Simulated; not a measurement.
# Band-structure calculation of Al

Al (I4/mmm, 2 atoms in the cell), computed with DFT PBE, scalar-relativistic, plane waves, PAW, no spin polarisation.

The structure was made by a generator, so it may or may not be a known phase. Figures and captions count atoms from 1; the log counts them from 0 in places.

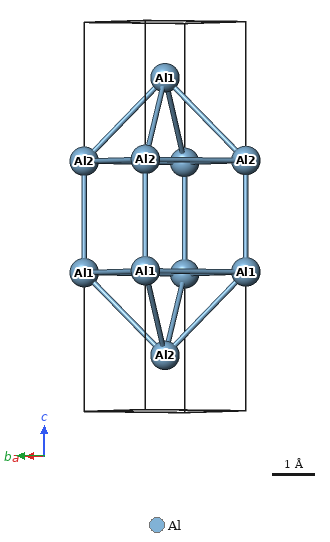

Fig. 1: The input geometry (ball-and-stick view of the cell 2 times as large as that of the calculation, set on its symmetry axes, seen at an oblique angle; atoms are numbered from 1 in the order of the input). An atom can appear more than once, as a periodic image.

## Results in brief

```json
{"quantity": "outcome", "value": "converged"}
{"quantity": "space group (tolerance 0.01 Å)", "value": "I4/mmm (139)"}
{"quantity": "electrons treated", "value": "6"}
{"quantity": "free energy", "value": "−1074.7011 eV"}
{"quantity": "Fermi energy", "value": "6.598 eV"}
{"quantity": "gap on the k-point mesh", "value": "none (metallic)"}
{"quantity": "pressure", "value": "0.00 GPa"}
{"quantity": "largest force (length of the vector)", "value": "under 0.001 eV/Å"}
{"quantity": "hardware", "value": "1 thread of Intel Xeon @ 2.50GHz (Skylake/Cascade Lake), 189 GiB of memory available, shared host"}
{"quantity": "wall time", "value": "2.4 min"}
{"quantity": "peak memory", "value": "0.89 GiB"}
```

## Input
```yaml
crystal:
  lattice:
    - [-1.4130966121, 1.4130966121, 4.6756344681]
    - [1.4130966121, -1.4130966121, 4.6756344681]
    - [1.4130966121, 1.4130966121, -4.6756344681]
  atoms:
    - { symbol: Al, position: [0.3567679091, 0.3567679091, 0.0] }
    - { symbol: Al, position: [0.6432320909, 0.6432320909, 0.0] }
basis:
  ecutwfc: 420
kpoints:
  mp_grid: { grid: [26, 26, 26] }
  band_path:
    path:
      - [[0.0, 0.0, 0.0], [0.0, 0.0, 0.5], [0.25, 0.25, 0.25], [0.0, 0.5, 0.0], [0.0, 0.0, 0.0], [0.5, 0.5, -0.5], [0.27283508, 0.72716492, -0.27283508]]
      - [[-0.27283508, 0.27283508, 0.27283508], [0.0, 0.0, 0.0]]
      - [[0.0, 0.0, 0.5], [-0.04567017, 0.04567017, 0.5]]
      - [[0.5, 0.5, -0.04567017], [0.5, 0.5, -0.5]]
    npoints: 14
hamiltonian:
  xc: pbe
scf:
  occupations: { method: gaussian, width: 0.1 }
  n_extra_bands: 6
output:
  forces: true
  stress: true
  eigenvalues: true
  populations: true
  dos: { projected: true, de: 0.02, nscf_kmesh: { grid: [32, 32, 32] } }
  bader: true
  write_density: true
  write_potential: true
  elf: true
  volumetric_format: npy
```

Command:
```bash
dft run input.yaml --threads 1 --pin off --max-ram 2560MiB --backend cpu --events-out ev --progress --plain --runs-dir out
```

## The program's output
```
basis.fft_grid_basis auto: the FFT boxes are laid along the combinations [[1, -1, 0], [0, 1, 0], [1, 0, 1]] of the cell's own vectors, 3.997, 5.085 and 2.826 Å long. The dense box has 27×36×20 points. Along the cell's own vectors, as sized, it would have 36×36×36, 2.40 times as many. Of the 16 symmetry operations that the crystal satisfies within crystal.symmetry.tolerance (time reversal apart; of a slab, those that keep its plane) the dense box along the cell's own vectors carries 16, and the one as laid loses 14 of those. basis.fft_grid_basis: typed keeps the cell's own vectors: state it where this run's energies or levels are differenced outside the engine with another run's, or held beside a run that keeps those vectors. Those combinations have planes normal to reciprocal vector 3, as the cell's own vectors have. Each planar average written beside output.write_density, output.write_potential has a row for each plane of the box: 20. The volumetric files lie along those combinations, not along the cell's own vectors: a cube or XSF file states them, and fields.json those of NumPy files.
scf.n_extra_bands = 6 over 3 filled bands (N_el = 6.0): the run solves 9 bands
Engine: dft, x86_64-unknown-linux-gnu
Pseudopotentials: kind: paw
Pseudopotential: Al, paw, valence charge 3, recommended cutoff 420 eV (normal), Al.paw
Functional definition: PBE
  parameter kappa = 0.804
  parameter beta = 0.06672455060314922
  exchange = pbe_x(kappa = kappa, mu = beta*pi^2/3)
  correlation = pbe_c(beta = beta)
Crystal: 2 atoms, lattice volume = 37.346 Å³
Basis set: ecut = 420 eV, 747 PW (Γ), FFT grids on a1−a2, a2, a1+a3, exchange–correlation on 54×72×40 points (8 copies of the dense FFT grid, shifted against one another)
Bands: 9, of which v1, the nominal top of the filled ones, is band 3 counted from 1 (2 counted from 0)
Symmetry: 16 space group operations
Space group: I4/mmm (ITA 139), of the structure as read, at distance tolerance 3.3e-5 Å
k-points: 1330 of 17576
Non-local potential: Al, projectors of the file, l = 0: 2, l = 1: 2, l = 2: 1
PAW form: soft (Blöchl's): semilocal exchange-correlation on the pseudo side does not see the compensation charge
PAW one-centre angular grid: Al, 110 points (default); XC on 64 Gauss nodes
Initial density: superposition of atomic densities (neutral atoms: chi_scale 0, normalization atom), corrected by the library's trained network
Initial wavefunctions: pseudopotential atomic-orbital guess
Functional: x = pbe(κ = 0.804, μ = 0.2195149727645171), c = pbe(β = 0.06672455060314922)
SCF iter   1: F=—  HF=-1074.700970 eV  |F-HF|=—  |Δ(HF+E_count)|=         —  Δρ=1.06e-3  dr2=6.88e-4  ethr=1.77e-3  ⟨swp⟩=5.1  Hψ=87626  notcnv=0  defer=15
preconditioner: auto → none  [metal: Δε(μ)=0.001 eV  Ē_g=10.066 eV  σ=0.100 eV  W_gap=0.00  n_scr=2 (ndim 8)  ℏωp=14.9 eV  f_vac=0.000  D(μ)=0.84/eV (n_scr^D=2)  sad-step TF]
SCF iter   2: F=—  HF=-1074.701031 eV  |F-HF|=—  |Δ(HF+E_count)|=   6.13e-5  Δρ=6.18e-4  dr2=2.20e-4  ethr=1.15e-5  ⟨swp⟩=1.4  Hψ=23445  notcnv=0  defer=80
SCF iter   3: F=—  HF=-1074.701050 eV  |F-HF|=—  |Δ(HF+E_count)|=   1.91e-5  Δρ=5.85e-5  dr2=3.32e-6  ethr=3.67e-6  ⟨swp⟩=1.8  Hψ=12276  notcnv=0  defer=80
SCF iter   4: F=—  HF=-1074.701079 eV  |F-HF|=—  |Δ(HF+E_count)|=   2.83e-5  Δρ=1.68e-5  dr2=3.04e-7  ethr=5.54e-8  ⟨swp⟩=2.3  Hψ=13111  notcnv=0  defer=80
iter 5 did not close the SCF: its close was put off for the readings that it lacked (scf_convergence_deferred on its scf_iter line)
SCF iter   5: F=-1074.701078 eV  HF=-1074.701078 eV  |F-HF|=6.27e-9  |Δ(HF+E_count)|=   3.66e-8  Δρ=3.57e-6  dr2=1.10e-8  ethr=5.07e-9  ⟨swp⟩=1.6  Hψ=11758  notcnv=0  defer=80
SCF iter   6: F=-1074.701078 eV  HF=-1074.701078 eV  |F-HF|=2.88e-10  |Δ(HF+E_count)|=   1.45e-9  Δρ=7.56e-7  dr2=4.73e-10  ethr=1.83e-10  ⟨swp⟩=7.9  Hψ=64928  notcnv=0
SCF 1 converged in 6 iterations: F = -1074.701078 eV  dr2 = 4.73e-10
  greatest PAW one-centre occupation: 0.462 electrons in one spin orbital (limit 2), on the Al atom at site 1 (counted from 0), in its partial waves of l = 0
NSCF: frozen V_eff on 130 k-points
NSCF: frozen V_eff on 2393 k-points
SCF converged after 6 iterations
Free energy (F): -1074.701078 eV
Harris-Foulkes:  -1074.701078 eV  (|F-HF|=2.88e-10)
Internal energy: -1074.696872 eV  (E = F + TS)
E sigma→0 (E₀):  -1074.698975 eV
Entropy (-TS):   -0.004206 eV (-2.103 meV/atom)
Fermi energy:    6.597743 eV
--- Per-component energies (eV) ---
  E_band       = 14.473177
  E_kinetic    = 43.607011
  E_local      = 9.754155  (includes V_loc(G=0)·N_el)
  E_nonlocal   = 21.223917
  E_hartree    = 1.893971
  E_xc         = -78.423197
  E_vxc        = -56.509798  (∫ρ·V_xc dr)
  E_paw        = -934.737771  (= ΣΔE_a)
  E_vpaw       = -7.390009  (= ΣTr[D̂ρ^β])
  E_aug_tail   = -0.000004  (compensation charges beyond the density's cutoff)
  E_ewald      = -138.014954
  E_smearing   = -0.004206  (= −TS)
  E_closure    = 0.000000  (closes the sum)
  Σ components = -1074.701078   (vs F -1074.701078, Δ=0.00e0)
--- Forces (eV/Å), atoms counted from 1 ---
  atom   1  Al     0.00000000     0.00000000    -0.00014086
  atom   2  Al     0.00000000    -0.00000000     0.00014086
  max |Σ_I F_I| component: 8.67e-19 eV/Å
--- Stress (GPa, compression-positive) ---
       -0.004093       0.000000      -0.000000
        0.000000      -0.004093      -0.000000
       -0.000000      -0.000000      -0.000361
  P = ⅓ Tr σ = -0.0028 GPa (-0.028 kbar)
--- Band table (eV; the first three rows and the last of 1330) ---
  k-point 0: bands = ["-3.8425", "2.9673", "3.1119", "13.5393", "13.9671", "13.9671", "15.5452", "15.8945", "15.8945"]
  k-point 1: bands = ["-3.7881", "3.0161", "3.1658", "12.4881", "13.6125", "14.4695", "15.1132", "15.4362", "17.0577"]
  k-point 2: bands = ["-3.6249", "3.1620", "3.3271", "11.3469", "12.8336", "13.3300", "14.5710", "16.5364", "18.4553"]
  k-point 1329: bands = ["-2.8656", "-1.1398", "10.6580", "10.8141", "12.7419", "13.2646", "13.2646", "17.3264", "17.8255"]
--- Löwdin populations: 2 sites ---
  site symbol       q [e]
     0     Al      2.9643
     1     Al      2.9643
  spilling = 0.011902 (of n_electrons = 6.000000)
--- Bader charges: 2 sites ---
  site symbol  charge [e]  shift [e]
     0     Al      0.0000     0.0000
     1     Al      0.0000     0.0000
  estimated error of the sums over rays = 1.5e-4 e
```

## File bader_charges.tsv
```
# site	symbol	x_ang	y_ang	z_ang	partial_charge_e	electrons	volume_ang3	relative_density_drop	shared_charge_e	partial_wave_shift_e
# quadrature_error_electrons = 1.5e-4
0	Al	0.0000	0.0000	3.3362	0.00000	13.00000	18.67	-	0.00000	0.00000
1	Al	0.0000	0.0000	6.0150	0.00000	13.00000	18.67	-	0.00000	0.00000
```

## File populations.tsv
```
# site	symbol	l	j	q
# orbitals = lowdin
# n_electrons = 6.000000
# spilling = 0.011902
0	Al	0_3S	-	0.953251
0	Al	1_3P	-	2.011043
1	Al	0_3S	-	0.953251
1	Al	1_3P	-	2.011043
```

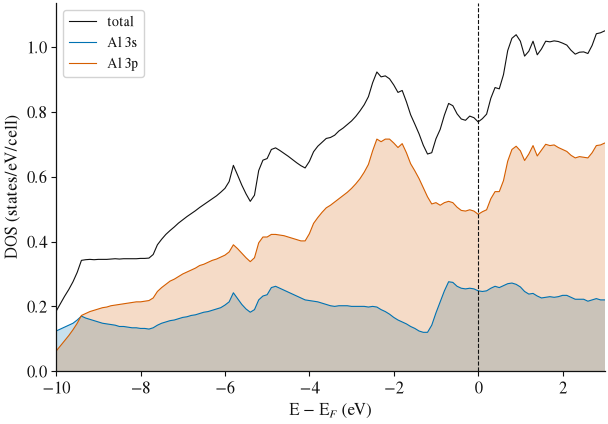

Fig. 2: Density of states (projected on Löwdin-orthogonalised atomic shells), with energies from the Fermi level. There are states at the Fermi level: a metal at this level of theory.

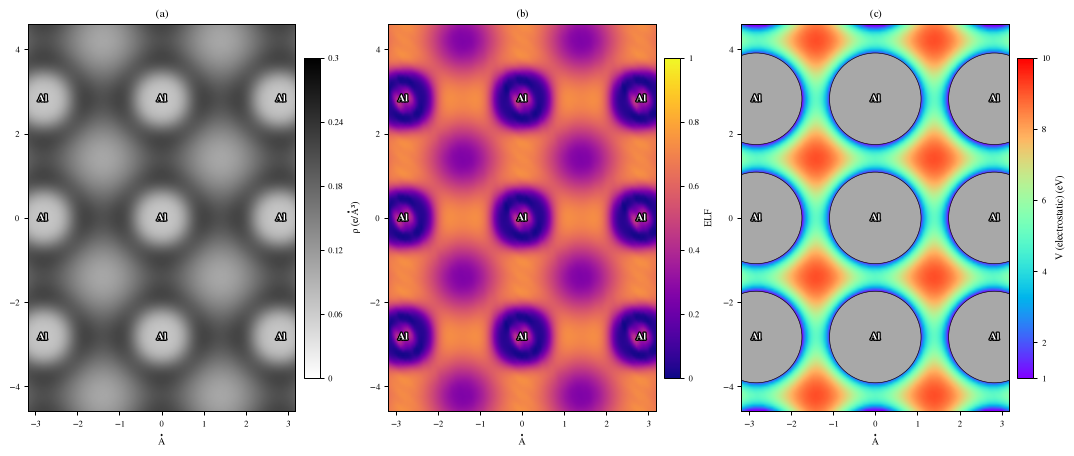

Fig. 3: (a) valence charge density (pseudo); (b) electron localisation function; (c) electrostatic potential energy of an electron on the (001) plane of the conventional cell. Grey discs, where drawn, cover atomic cores. Al–Al (2.83 Å): ρ at the midpoint is about 0.21 e/Å³; the ELF is about 0.70 at the midpoint (no localised pair between them). Away from the nuclei the density in this plane falls to 0.1 e/Å³ at its lowest. Outside the cores the potential energy rises away from the atoms and is highest about 2.0 Å from the nearest atoms; outside the discs it spans about 8 eV, and its zero is arbitrary. In a PAW calculation such maps are meaningful between the atoms, not at the nuclei.

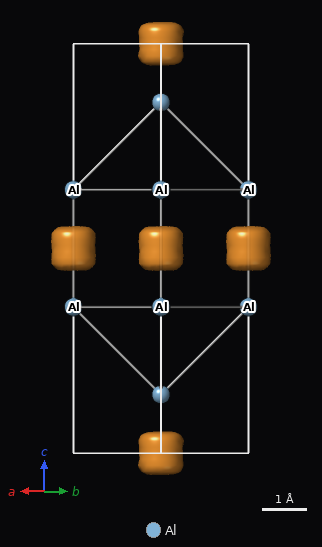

Fig. 4: Isosurface of the electron localisation function at 0.8 (orange), seen along [110]. Only the valence region is drawn (cores and ρ < 0.01 e/Å³ removed). Sticks mark near contacts. The outline is the cell set on symmetry axes. Along the contacts the grid gives the following. Al–Al (2.68 Å): the ELF peaks at about 0.90 between the atoms, which marks a shared electron pair. Al–Al (2.83 Å): the ELF peaks at about 0.60 between the atoms.
